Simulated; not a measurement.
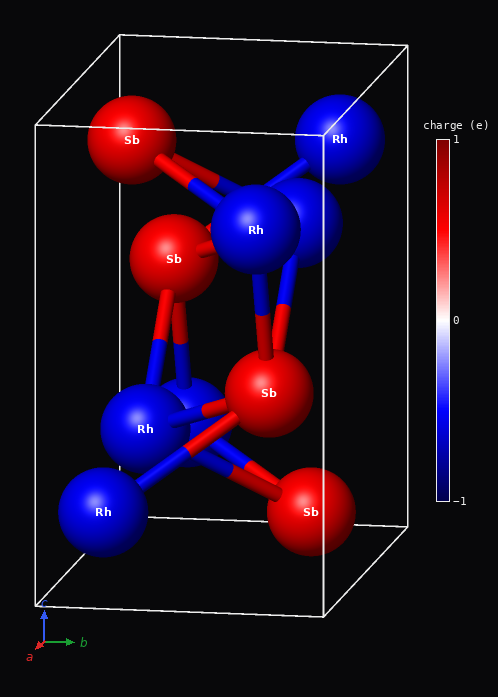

Ball-and-stick representation of a periodic structure, projected slightly off an axis. Lines trace the edges of the simulation cell. The atoms of this SbRh cell are coloured by their Bader charge.

The numbers come from DFT, PAW plane waves, PBE, using wavefunction cutoff 420 eV, a 6×9×5 grid in reciprocal space, Fermi-Dirac smearing of 0.1 eV, no spin polarisation.

**Summarise the charge transfer.**

Most positive: Sb; most negative: Rh. Charges: about Sb +0.5 e; Rh -0.5 e.

The picture shows a generated cell, made by putting these elements into a known structure type (the compound may or may not exist in this form); the geometry isn't optimised. A calculation with the program used it as input.

At this level of theory the cell isn't at rest (compressed, at 10 GPa and force components up to 1.7 eV/Å), so its distances can differ from those at equilibrium, the more so the softer the solid.

The run behind this (8 atoms in its input) needed 2.5 min of wall time on one thread (processor not recorded). The program was a development build.
